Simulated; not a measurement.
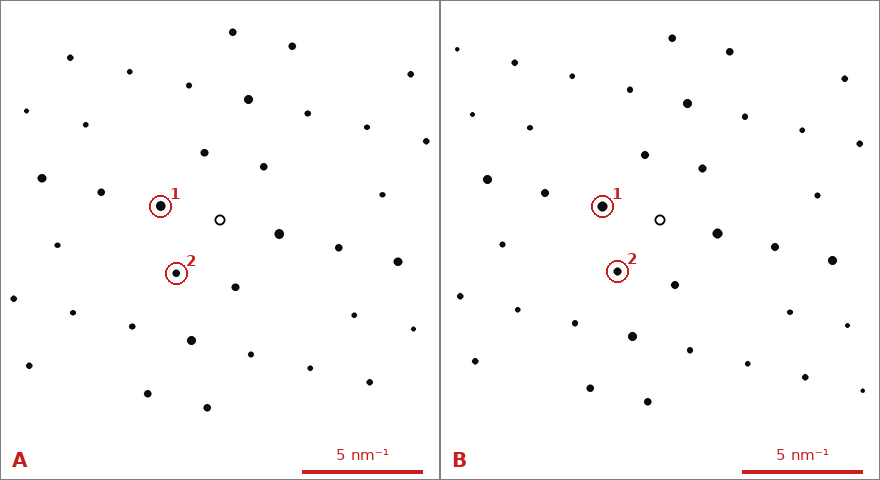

Kinematic electron diffraction patterns (200 kV, B = 0.5 Å², same scale) along [011] of the run's own cell, for the start and the end of one relaxation of CdTe with DFT PBE, scalar-relativistic, plane waves, PAW. k mesh 6×6×4. The start is a generated model structure, and the relaxation ends in the nearest stationary point of its symmetry, not necessarily the ground state. Spot 1 is -1 0 0 and spot 2 is 0 -1 1 in both.

Start structure:

```yaml
crystal:
  lattice:
    - [4.53255, 0.00000, 0.00000]
    - [-2.26628, 3.92531, 0.00000]
    - [0.00000, 0.00000, 7.40163]
  atoms:
    - { symbol: Cd, position: [0.00000, 0.00000, 0.00000] }
    - { symbol: Te, position: [0.00000, 0.00000, 0.37500] }
    - { symbol: Cd, position: [0.33333, 0.66667, 0.50000] }
    - { symbol: Te, position: [0.33333, 0.66667, 0.87500] }
```

Q: Which pattern belongs to the start structure, and which to the relaxed one?

A: A is the start: its cell gives d(1) = 3.925 Å, d(2) = 3.468 Å and an angle of 63.8°. B is the relaxed structure, with d(1) = 4.050 Å (+3.2 %), d(2) = 3.581 Å (+3.3 %) and 63.8°.

Q: What did the relaxation do to the structure and the energy?

A: The volume changed by +10.3 % to 36.31 Å³ an atom; the fractional coordinates hardly changed; the space group stayed P6_3mc (No. 186); the free energy fell by 41 meV an atom. Relaxed cell: a = 4.677 Å, b = 4.677 Å, c = 7.666 Å, α = 90.00°, β = 90.00°, γ = 120.00°.

A run of the PBE cell relaxation behind this (4 atoms in its input) needed 59 s on one thread of Arm Neoverse V1, with a peak memory of 0.41 GiB. Launch command: `dft run input.yaml --threads 1 --pin off --max-ram 2560MiB --backend cpu --events-out ev --progress --plain --runs-dir out`. The host was shared with other jobs. The program was a development build.
